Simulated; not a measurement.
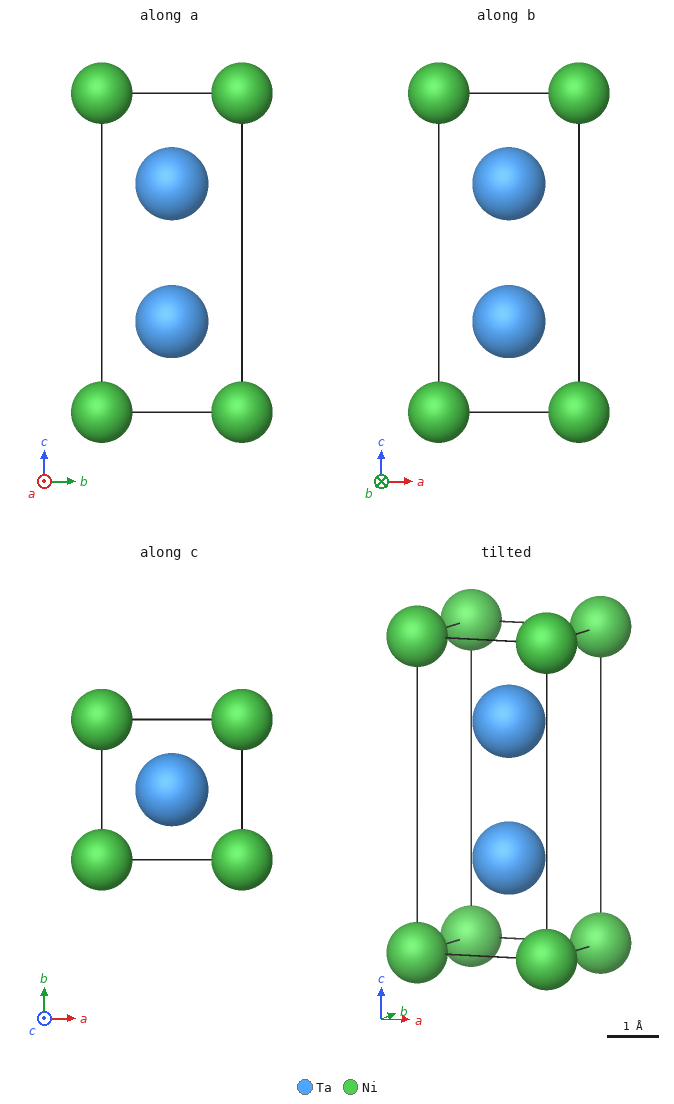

The image is a spheres-only drawing of a crystal, viewed along the a axis, along the b axis, along the c axis and slightly off an axis. Lines trace the edges of the conventional unit cell.

Lattice parameters: a = 2.8003 Å, b = 2.8003 Å, c = 6.3709 Å, α = 90.000°, β = 90.000°, γ = 90.000°.

Give the atomic positions as a CIF in P1 with every atom of the cell, with free fractional coordinates to two decimals.

```cif
data_structure
_symmetry_space_group_name_H-M 'P 1'
_symmetry_Int_Tables_number 1
_cell_length_a 2.8003
_cell_length_b 2.8003
_cell_length_c 6.3709
_cell_angle_alpha 90.000
_cell_angle_beta 90.000
_cell_angle_gamma 90.000
_cell_volume 49.96
loop_
_atom_site_label
_atom_site_type_symbol
_atom_site_fract_x
_atom_site_fract_y
_atom_site_fract_z
_atom_site_occupancy
Ta1 Ta 0.50 0.50 0.28 1
Ta2 Ta 0.50 0.50 0.72 1
Ni1 Ni 0.00 0.00 0.00 1
```

The cell started as a random cell made by a generator, so it need not be a real form of the compound. The final geometry of a relaxation with the program, DFT PBE, scalar-relativistic, plane waves, PAW is shown.

The PBE cell relaxation behind this (3 atoms in its input) took 2.2 min (wall time) on one thread of Intel Xeon at 2.7 GHz, with a peak memory of 0.56 GiB. Launch command: `dft run input.yaml --threads 1 --pin off --max-ram 2560MiB --backend cpu --events-out ev --progress --plain --runs-dir out`. The host was shared, and the program was a development build.
